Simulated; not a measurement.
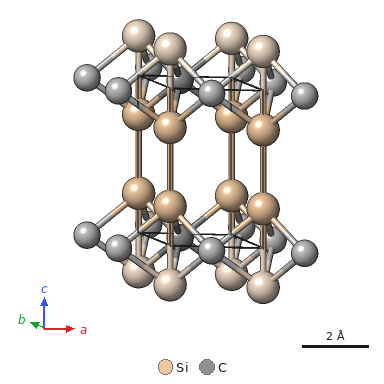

This ball-and-stick model is shown slightly off an axis. The wireframe shows the conventional unit cell. The bonded neighbours beyond the faces are included, in fainter colours. Cell: a = 2.88 Å, b = 2.88 Å, c = 4.84 Å, α = 90.00°, β = 90.00°, γ = 120.00°.

Origin of the cell: a structure type filled with these elements by a generator (whether the compound takes this form wasn't checked). Earlier steps of the study may have refined or changed the cell and positions. A calculation with the program used it as input.

Question: What is this?

Answer: The stoichiometry is Si2C. Its lattice is primitive hexagonal, its space group P-6m2 (No. 187). With Z = 1, the cell contains 2 Si, 1 C. The neighbours of Si are three C and two Si (about 2.1 Å to C, 2.4 Å to Si). The C atoms are each bonded to six Si in a distorted trigonal prismatic arrangement at about 2.1 Å. The bonds build a three-dimensional framework.

The calculation used DFT PBE, scalar-relativistic, plane waves, PAW, with a kinetic-energy cutoff of 420 eV, an 18×18×10 k-point grid, Gaussian smearing of 0.1 eV, no spin polarisation.

Question: What is the band gap, if any?

Answer: No gap: in this calculation bands cross the Fermi level.

Question: What charge does Bader's analysis assign to each element?

Answer: Si +1.31 e; C -2.63 e.

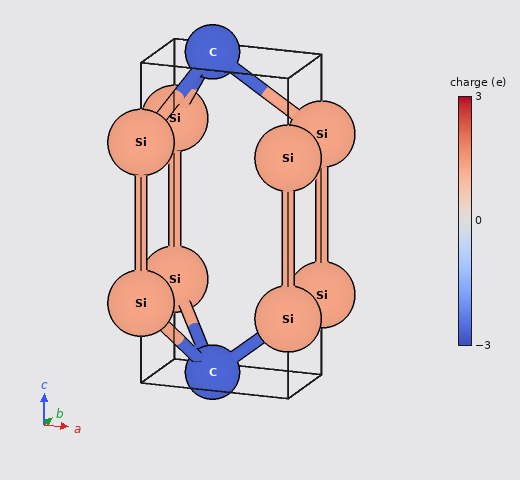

The atoms coloured by those charges. The run's cell of 3 atoms is drawn.

Question: Has the structure come to rest?

Answer: Yes. All forces vanish to within 0.01 eV/Å. The pressure is 0.0 GPa, close to zero.

Time and hardware: the PBE single point behind this (3 atoms in its input) took 35 s of wall time on one thread of AMD EPYC 9R14 (Zen 4), with a peak memory of 0.46 GiB. The command was `dft run input.yaml --threads 1 --pin off --max-ram 2048MiB --backend cpu --events-out ev --progress --plain --runs-dir out`. The host was shared, and the program was a development build.
